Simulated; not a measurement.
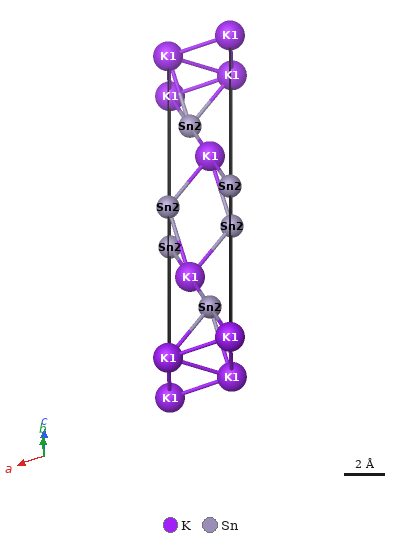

**Figure 1.** The structure as given in the input (ball-and-stick view of the cell 3 times as large as that of the calculation, set on its symmetry axes, seen at an oblique angle; atoms are numbered from 1 in the order of the input).

**KSn: a changed input and its effect**

System: KSn (R-3m, 2 atoms in the cell).
Method of the first run: DFT PBE, scalar-relativistic, plane waves, PAW, no spin polarisation.

The structure was built on a prototype by a generator; it need not be a known phase. Text and figures count atoms from 1; the logs count them from 0 in places.

The input, the first run:
```yaml
crystal:
  lattice:
    - [1.8197919989, 1.0506574004, 6.0338879015]
    - [-1.8197919989, 1.0506574004, 6.0338879015]
    - [0.0, -2.1013148009, 6.0338879015]
  atoms:
    - { symbol: K, position: [0.0, 0.0, 0.0] }
    - { symbol: Sn, position: [0.5, 0.5, 0.5] }
basis:
  ecutwfc: 420
kpoints:
  mp_grid: { grid: [18, 18, 18] }
hamiltonian:
  xc: pbe
scf:
  occupations: { method: gaussian, width: 0.1 }
output:
  forces: true
  stress: true
  eigenvalues: true
relax:
  adjacent_minimum: "off"
  f_tol: 0.01
  max_steps: 80
  cell: { stress_tol: 0.05 }
```

Launched with:
```bash
dft run input.yaml --threads 1 --pin off --max-ram 2560MiB --backend cpu --events-out ev --progress --plain --runs-dir out
```

Hardware: 1 thread of Intel Xeon (Sapphire Rapids), 176 GiB of memory available, shared host.

Output, shortened to warnings, some set-up lines, iterations and results (the first run):
```
Basis set: ecut = 420 eV, 1323 PW (Γ), FFT grids on a1−a3, a2−a3, a3, exchange–correlation on 50×50×90 points (8 copies of the dense FFT grid, shifted against one another)
Symmetry: 12 space group operations
k-points: 580 of 5832
Initial density: superposition of atomic densities (neutral atoms: chi_scale 0, normalization atom), corrected by the library's trained network
[...]
SCF iter   1: F=—  HF=-7561.867988 eV  |F-HF|=—  |Δ(HF+E_count)|=         —  Δρ=1.31e-3  dr2=2.32e-3  ethr=1.77e-3  ⟨swp⟩=8.1  Hψ=56056  notcnv=0
SCF iter   2: F=—  HF=-7561.867641 eV  |F-HF|=—  |Δ(HF+E_count)|=   3.47e-4  Δρ=7.02e-4  dr2=4.80e-4  ethr=1.01e-5  ⟨swp⟩=2.3  Hψ=19368  notcnv=0  defer=1
SCF iter   3: F=—  HF=-7561.867783 eV  |F-HF|=—  |Δ(HF+E_count)|=   1.42e-4  Δρ=2.76e-4  dr2=1.17e-4  ethr=2.09e-6  ⟨swp⟩=2.0  Hψ=9983  notcnv=0  defer=1
SCF iter   4: F=—  HF=-7561.867786 eV  |F-HF|=—  |Δ(HF+E_count)|=   3.55e-6  Δρ=7.96e-5  dr2=1.00e-5  ethr=5.09e-7  ⟨swp⟩=2.0  Hψ=10489  notcnv=0  defer=1
SCF iter   5: F=—  HF=-7561.867787 eV  |F-HF|=—  |Δ(HF+E_count)|=   2.98e-7  Δρ=2.12e-5  dr2=3.03e-7  ethr=4.37e-8  ⟨swp⟩=2.0  Hψ=15239  notcnv=0  defer=1
[... 6 lines ...]
SCF iter   4: F=—  HF=-7561.867787 eV  |F-HF|=—  |Δ(HF+E_count)|=   1.90e-9  Δρ=1.24e-6  dr2=6.68e-10  ethr=2.59e-11  ⟨swp⟩=2.0  Hψ=15950  notcnv=0
SCF iter   5: F=—  HF=-7561.867787 eV  |F-HF|=—  |Δ(HF+E_count)|=  1.68e-10  Δρ=3.99e-7  dr2=9.11e-11  ethr=2.90e-12  ⟨swp⟩=2.0  Hψ=13147  notcnv=0
SCF iter   6: F=-7561.867787 eV  HF=-7561.867787 eV  |F-HF|=0.00e0  |Δ(HF+E_count)|=  2.46e-11  Δρ=5.94e-8  dr2=4.78e-12  ethr=1.00e-12  ⟨swp⟩=4.9  Hψ=42408  notcnv=0
SCF 2 converged in 6 iterations: F = -7561.867787 eV  dr2 = 4.78e-12
relax step   2: F+E_penalty+E_count = -7561.86778706 eV  Δ(F+E_penalty+E_count) = -3.569e-9 eV  max|allowed force component| = 4.081e-28 eV/Å  Δτ_max = 0.0000 Å  P = +0.030 …
basis re-selected at this cell: Δ(F+E_penalty+E_count) = -3.569e-9 eV, ΔP = +0.000 GPa vs the last step (what re-selecting the basis moved, of the pressure what is left beyond the Pulay correction that the steps carried, after the strain that the cell walked since its last selection, with what the …
SCF converged after 6 iterations
Free energy (F): -7561.867787 eV
Harris-Foulkes:  -7561.867787 eV  (|F-HF|=0.00e0)
Internal energy: -7561.859977 eV  (E = F + TS)
E sigma→0 (E₀):  -7561.863882 eV
Entropy (-TS):   -0.007810 eV (-3.905 meV/atom)
Fermi energy:    6.539222 eV
--- Per-component energies (eV) ---
  E_band       = -229.385981
  E_kinetic    = 439.503219
  E_local      = -1653.791556  (includes V_loc(G=0)·N_el)
  E_nonlocal   = -19.740835
  E_hartree    = 823.598362
  E_xc         = -517.071313
  E_vxc        = -259.952297  (∫ρ·V_xc dr)
  E_paw        = -4917.141419  (= ΣΔE_a)
  E_vpaw       = -382.601255  (= ΣTr[D̂ρ^β])
  E_aug_tail   = -0.000003  (compensation charges beyond the density's cutoff)
  E_ewald      = -1717.216431
  E_smearing   = -0.007810  (= −TS)
  E_closure    = 0.000000  (closes the sum)
  Σ components = -7561.867787   (vs F -7561.867787, Δ=0.00e0)
--- Forces (eV/Å), atoms counted from 1 ---
  atom   1  K     -0.00000000    -0.00000000    -0.00000000
  atom   2  Sn    -0.00000000     0.00000000     0.00000000
  max |Σ_I F_I| component: 7.99e-28 eV/Å
--- Stress (GPa, compression-positive) ---
        0.038061       0.000000      -0.000000
       -0.000000       0.038061       0.000000
        0.000000       0.000000       0.015226
  P = ⅓ Tr σ = 0.0304 GPa (0.304 kbar)
--- Relaxed structure (1 steps of the walk, 1 accepted, 1 SCFs on fresh bases) ---
  F+E_penalty+E_count = -7561.86778706 eV   max|allowed force component| = 4.081e-28 eV/Å   (the final SCF, on the basis selected at the relaxed cell)
  cell:  # Å, volume = 69.2200 Å³
    - [1.8197919988993863, 1.0506574004170206, 6.033887901502902]
    - [-1.8197919988993863, 1.0506574004170206, 6.033887901502902]
    - [0.0, -2.1013148008840425, 6.033887901494196]
  atoms:
    - { symbol: K, position: [0.0, 0.0, 0.0] }
    - { symbol: Sn, position: [0.49999999999999994, 0.49999999999999994, 0.4999999999999999] }
```

The input of the second run differs as follows (lines with − go, lines with + come):
```diff
+  precision: f64
-  mp_grid: { grid: [18, 18, 18] }
+  mp_grid: { grid: [9, 9, 9] }
+  eigensolver: { kind: davidson }
```

What does this change do to the results?

The free energy of the second run is 10.2 meV per atom higher, which measures how much it depends on this numerical setting. The volume per atom goes from 34.61 to 34.24 Å³. The SCF takes 21 iterations over all geometry steps against 12. The irreducible k-points go from 580 to 85. On the same kind of shared host the second run took about 0.39 times as long.

Output, shortened to warnings, some set-up lines, iterations and results (the second run):
```
Basis set: ecut = 420 eV, 1323 PW (Γ), FFT grids on a1−a3, a2−a3, a3, exchange–correlation on 50×50×90 points (8 copies of the dense FFT grid, shifted against one another)
Symmetry: 12 space group operations
k-points: 85 of 729
Initial density: superposition of atomic densities (neutral atoms: chi_scale 0, normalization atom), corrected by the library's trained network
[...]
SCF iter   1: F=—  HF=-7561.845849 eV  |F-HF|=—  |Δ(HF+E_count)|=         —  Δρ=1.32e-3  dr2=2.60e-3  ethr=1.77e-3  ⟨swp⟩=14.8  Hψ=7455  notcnv=3
SCF iter   2: F=—  HF=-7561.846325 eV  |F-HF|=—  |Δ(HF+E_count)|=   4.76e-4  Δρ=7.97e-4  dr2=1.10e-3  ethr=1.13e-5  ⟨swp⟩=3.8  Hψ=3434  notcnv=0  defer=31
SCF iter   3: F=—  HF=-7561.846368 eV  |F-HF|=—  |Δ(HF+E_count)|=   4.29e-5  Δρ=1.66e-4  dr2=5.95e-5  ethr=2.57e-7  ⟨swp⟩=3.5  Hψ=5219  notcnv=0
SCF iter   4: F=—  HF=-7561.846362 eV  |F-HF|=—  |Δ(HF+E_count)|=   5.24e-6  Δρ=8.26e-5  dr2=1.32e-5  ethr=2.57e-7  ⟨swp⟩=2.7  Hψ=2437  notcnv=0
SCF iter   5: F=—  HF=-7561.846360 eV  |F-HF|=—  |Δ(HF+E_count)|=   2.67e-6  Δρ=4.04e-5  dr2=1.23e-6  ethr=5.74e-8  ⟨swp⟩=4.2  Hψ=3037  notcnv=0
[... 19 lines ...]
SCF iter   4: F=—  HF=-7561.847471 eV  |F-HF|=—  |Δ(HF+E_count)|=  7.73e-10  Δρ=4.82e-7  dr2=5.82e-10  ethr=9.43e-12  ⟨swp⟩=3.0  Hψ=2463  notcnv=0
SCF iter   5: F=—  HF=-7561.847471 eV  |F-HF|=—  |Δ(HF+E_count)|=  5.46e-12  Δρ=1.37e-7  dr2=2.48e-11  ethr=1.00e-12  ⟨swp⟩=2.0  Hψ=4921  notcnv=0
SCF iter   6: F=-7561.847471 eV  HF=-7561.847471 eV  |F-HF|=4.55e-12  |Δ(HF+E_count)|=    0.00e0  Δρ=5.39e-8  dr2=4.36e-12  ethr=1.00e-12  ⟨swp⟩=2.0  Hψ=2356  notcnv=0
SCF 4 converged in 6 iterations: F = -7561.847471 eV  dr2 = 4.36e-12
relax step   4: F+E_penalty+E_count = -7561.84747056 eV  Δ(F+E_penalty+E_count) = +4.457e-5 eV  max|allowed force component| = 5.890e-29 eV/Å  Δτ_max = 0.0000 Å  P = -0.017 …
basis re-selected at this cell: Δ(F+E_penalty+E_count) = +4.457e-5 eV, ΔP = +0.000 GPa vs the last step (what re-selecting the basis moved, of the pressure what is left beyond the Pulay correction that the steps carried, after the strain that the cell walked since its last selection, with what the …
SCF converged after 6 iterations
Free energy (F): -7561.847471 eV
Harris-Foulkes:  -7561.847471 eV  (|F-HF|=4.55e-12)
Internal energy: -7561.836241 eV  (E = F + TS)
E sigma→0 (E₀):  -7561.841856 eV
Entropy (-TS):   -0.011230 eV (-5.615 meV/atom)
Fermi energy:    6.737945 eV
--- Per-component energies (eV) ---
  E_band       = -227.295197
  E_kinetic    = 439.606187
  E_local      = -1645.108076  (includes V_loc(G=0)·N_el)
  E_nonlocal   = -19.701366
  E_hartree    = 820.388865
  E_xc         = -517.056959
  E_vxc        = -259.958383  (∫ρ·V_xc dr)
  E_paw        = -4917.335369  (= ΣΔE_a)
  E_vpaw       = -382.911266  (= ΣTr[D̂ρ^β])
  E_aug_tail   = -0.000003  (compensation charges beyond the density's cutoff)
  E_ewald      = -1722.629519
  E_smearing   = -0.011230  (= −TS)
  E_closure    = -0.000000  (closes the sum)
  Σ components = -7561.847471   (vs F -7561.847471, Δ=0.00e0)
--- Forces (eV/Å), atoms counted from 1 ---
  atom   1  K      0.00000000     0.00000000     0.00000000
  atom   2  Sn     0.00000000     0.00000000     0.00000000
  max |Σ_I F_I| component: 1.51e-28 eV/Å
--- Stress (GPa, compression-positive) ---
       -0.007215       0.000000       0.000000
        0.000000      -0.007215       0.000000
       -0.000000       0.000000      -0.037711
  P = ⅓ Tr σ = -0.0174 GPa (-0.174 kbar)
--- Relaxed structure (3 steps of the walk, 3 accepted, 1 SCFs on fresh bases) ---
  F+E_penalty+E_count = -7561.84747056 eV   max|allowed force component| = 5.890e-29 eV/Å   (the final SCF, on the basis selected at the relaxed cell)
  cell:  # Å, volume = 68.4752 Å³
    - [1.806734876912043, 1.0431188675227263, 6.0555500617868905]
    - [-1.806734876912043, 1.0431188675227263, 6.0555500617868905]
    - [-2.756429297711545e-33, -2.086237735095634, 6.055550061778247]
  atoms:
    - { symbol: K, position: [-2.5911817320852515e-36, 1.8185025101066258e-36, 3.432558965395687e-36] }
    - { symbol: Sn, position: [0.49999999999999994, 0.49999999999999994, 0.49999999999999983] }
```

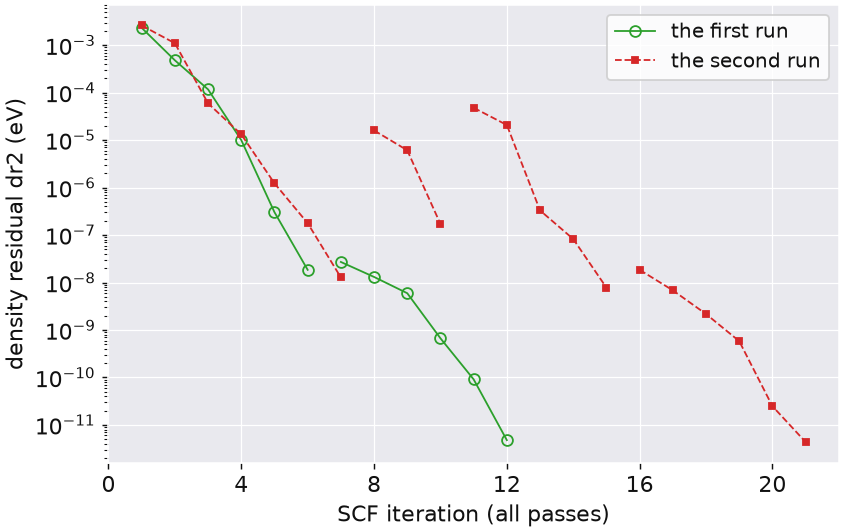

**Figure 2.** Convergence of the two runs: density residual dr2 against the SCF iteration. A break in a curve parts two SCF passes. The first run takes 12 iterations in all, and the second run takes 21.

The two runs side by side:

| quantity | the first run | the second run |
| --- | --- | --- |
| outcome | converged | converged |
| free energy per atom (eV) | −3780.9339 | −3780.9237 |
| energy per atom, smearing taken to zero (eV) | −3780.9319 | −3780.9209 |
| gap on the mesh (eV) | 0.00 | 0.00 |
| pressure (GPa) | 0.03 | −0.02 |
| volume per atom (Å³) | 34.61 | 34.24 |
| largest force (eV/Å) | 0.000 | 0.000 |
| SCF iterations | 12 | 21 |
| irreducible k-points | 580 | 85 |
| wall time (shared host) | 70 s | 28 s |

For the second run: These settings are looser than, or depart from, a standard set-up, so the numbers are not reference values for this system.
